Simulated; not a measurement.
System: MnPt, space group R-3m (No. 166) (cell built by us, not taken from a database).

The given structure:
```
CELL_PARAMETERS angstrom
1.79794 1.79794 3.82029
1.79794 3.82029 1.79794
3.82029 1.79794 1.79794
ATOMIC_POSITIONS crystal
Mn 0.00000 0.00000 0.00000
Pt 0.50000 0.50000 0.50000
```

One of the inputs:
```
crystal:
  lattice:
    - [1.7979363521, 1.7979363521, 3.8202899192]
    - [1.7979363521, 3.8202899192, 1.7979363521]
    - [3.8202899192, 1.7979363521, 1.7979363521]
  atoms:
    - { symbol: Mn, position: [0.0, 0.0, 0.0], spin: 4.0 }
    - { symbol: Pt, position: [0.5, 0.5, 0.5] }
basis:
  ecutwfc: 420
kpoints:
  mp_grid: { grid: [18, 18, 18] }
hamiltonian:
  xc: pbe
scf:
  occupations: { method: gaussian, width: 0.1 }
  lower_state_search: "off"
output:
  forces: true
  stress: true
  eigenvalues: true
  populations: true
magnetization:
  spin_polarized: true
relax:
  adjacent_minimum: "off"
  f_tol: 0.01
  max_steps: 60
  cell: { stress_tol: 0.05 }
```

Launched with:
```bash
dft run input.yaml --threads 1 --pin off --max-ram 2560MiB --backend cpu --events-out ev --progress --plain --runs-dir out
```

How it was computed, with an electronic-structure code: several magnetic starts of one crystal ranked with cell and atoms relaxed in each order, signs over the magnetic atoms (u up, d down), a propagation vector with a half doubling the cell with reversed moments; plane-wave DFT of a periodic cell. Level: PBE.

```csv
setting,value
cell charge,0 e
exact exchange fraction,0
potentials,PAW default
wave cutoff,420 eV
k mesh,18x18x18
occupation rule,Gaussian
occupation width,0.1 eV
```

The k mesh is that of the cell as given; doubled cells use half as many points along the doubled vectors; key: 1 = non-magnetic; 2 = ferromagnetic; 3 = antiferromagnetic doubled q=(0 0 1/2).

Describe the result: the energy above the lowest of each magnetic start.

Among these starts the lowest is no. 3; the next, no. 2, is 116 meV/atom higher.

```json
{"magnetic start": "no. 1", "energy above the lowest (meV/atom)": "341", "largest site moment (μB)": "0.000", "final order": "non-magnetic"}
{"magnetic start": "no. 2", "energy above the lowest (meV/atom)": "116", "largest site moment (μB)": "3.670", "final order": "ferromagnetic"}
{"magnetic start": "no. 3", "energy above the lowest (meV/atom)": "0", "largest site moment (μB)": "3.591", "final order": "antiferromagnetic"}
```

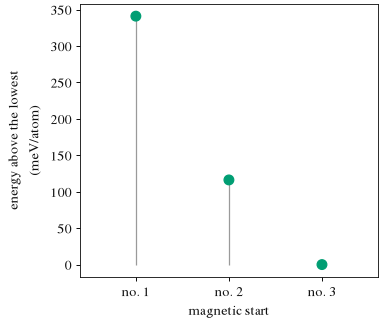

Timing: 3 timed runs behind this (PBE cell relaxation; inputs of 2 to 4 atoms) took 38 s to 4.6 min of wall time each, on one thread of AMD EPYC 9R45 (Zen 5). The hosts were shared, and the program was a development build.
